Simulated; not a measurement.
System: InSb, space group F-43m (No. 216) (one of a set of cubic test structures, which need not be the stable phase).

Computed with a development build: equation of state of a cubic crystal from periodic Kohn-Sham density functional theory without spin; pressure corrected for the finite basis. Level: HSE06.

```tsv
setting	value
structure type	zinc blende
atoms in cell	2
space group number	216
lattice centring	face-centred primitive
k mesh	4×4×4
occupation method	Fermi–Dirac
occupation width	0.05 eV
wave cutoff	710 eV
datasets	hand-made PAW
density tolerance	1e-10 eV
bands	26
density cutoff ratio	4
search for lower states	default
exchange singularity	regularized
```

Predict the energy above the lowest point and pressure against volume. The volume takes the values 33.67, 34.76, 35.86, 36.96, 38.06 Å³/atom.

The energy above the lowest point is 9.4 meV/atom at volume 33.67 Å³/atom and 21.9 meV/atom at 38.06 Å³/atom; the lowest computed point is at volume 34.76 Å³/atom (0.0 meV/atom), and no other minimum shows. The pressure falls from 2.209 GPa at volume 33.67 Å³/atom to −2.467 GPa at 38.06 Å³/atom, and changes sign near 35.3 Å³/atom.

| volume (Å³/atom) | energy above the lowest point (meV/atom) | pressure (GPa) |
| --- | --- | --- |
| 33.67 | 9.4 | 2.209 |
| 34.76 | 0.0 | 0.590 |
| 35.86 | 0.5 | −0.670 |
| 36.96 | 8.1 | −1.539 |
| 38.06 | 21.9 | −2.467 |

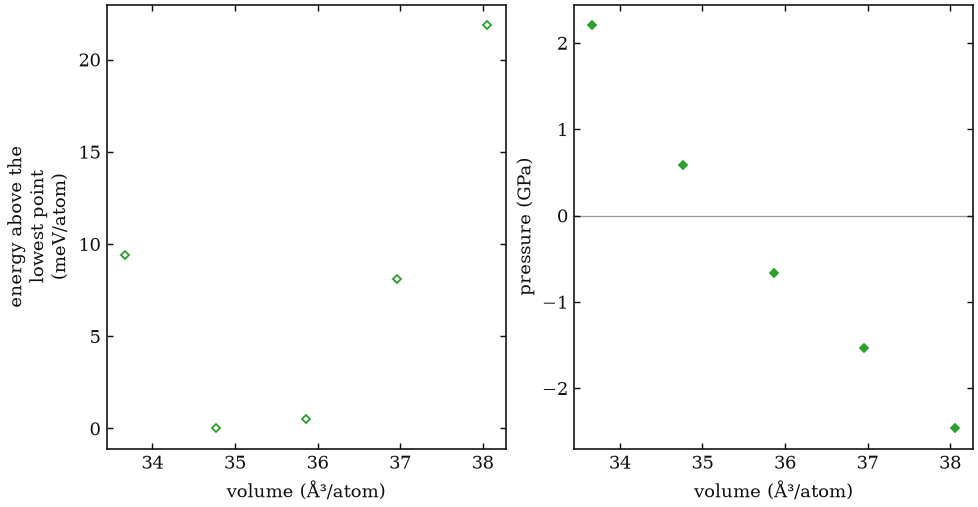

Note: coarse k-mesh, values are not converged in k.
